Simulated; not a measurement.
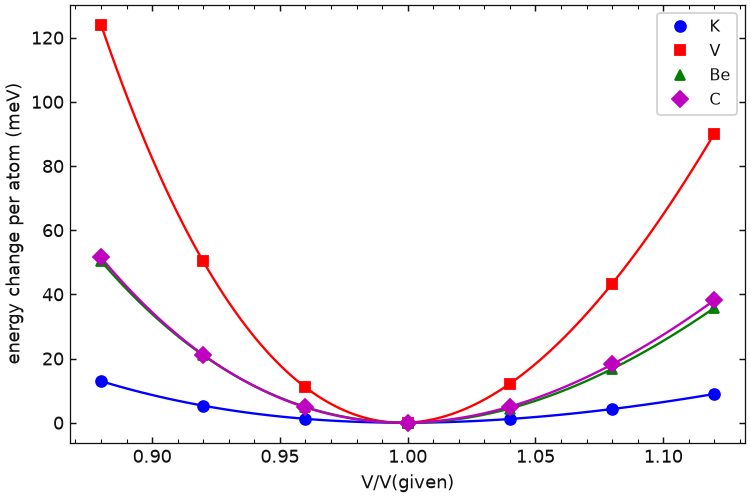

**Figure.** Energy change per atom against V/V(given), with one curve for each element, for Be, C, K and V (all in space group Fm-3m (No. 225)).

Settings that differ: K: k mesh 9×9×9; V: k mesh 16×16×16; Be: k mesh 19×19×19; C: k mesh 19×19×19; V(given) differs: K 75.93 Å³/atom, V 14.32 Å³/atom, Be 7.89 Å³/atom, C 8.22 Å³/atom.

The fitted equilibrium volumes, smallest first, are Be 7.89, C 8.21, V 14.29, K 75.86 Å³/atom. The fitted bulk moduli, smallest first, are K 3, Be 119, C 119, V 163 GPa.

Computed with an electronic-structure code: plane-wave DFT, scalar-relativistic PAW made under PBE with cores redone for the functional, no dispersion; the given relaxed cell is scaled uniformly, energy at zero smearing counts from the unscaled cell, pressure at the given Fermi-Dirac smearing is positive in compression. Level: BLYP, no spin polarisation.

wave cutoff 420 eV; smearing width 0.1 eV.

Run times: 28 timed runs behind this (BLYP equation of state) needed 0.53 to 1.5 s of wall time each (median 0.85 s), on 2 threads of Arm Neoverse V2 (where recorded). Some hosts were shared, so the times are rough. The program was a development build.
